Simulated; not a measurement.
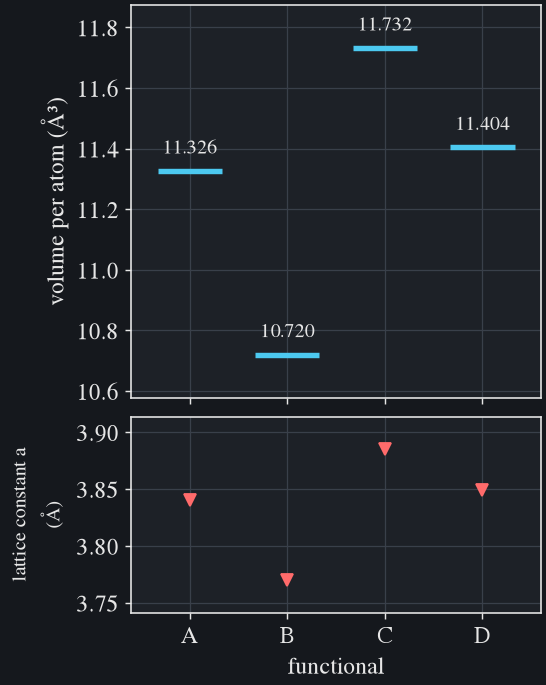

The picture above shows the volume per atom by functional, with the lattice constant a below, for Li₃ClO. The labels are replaced by letters. In alphabetical order the cases are: LDA; PBE; PBEsol; r2SCAN.

Calculation: relaxed lattice of one prototype by several density functionals, zero stress, symmetry kept, spin-unpolarised plane waves.

```
            setting           value
          prototype  antiperovskite
      atoms in cell               5
periodic directions               3
```

> Which letter stands for which functional?

A: PBEsol (11.3 Å³); B: LDA (10.7 Å³); C: PBE (11.7 Å³); D: r2SCAN (11.4 Å³).

Timing: 4 timed runs behind this (inputs of 5 atoms) took 2.1 to 4.4 s of wall time each, on 4 threads of Intel Xeon Platinum 8259CL (Skylake/Cascade Lake). The hosts were shared with other jobs. The program was a development build.
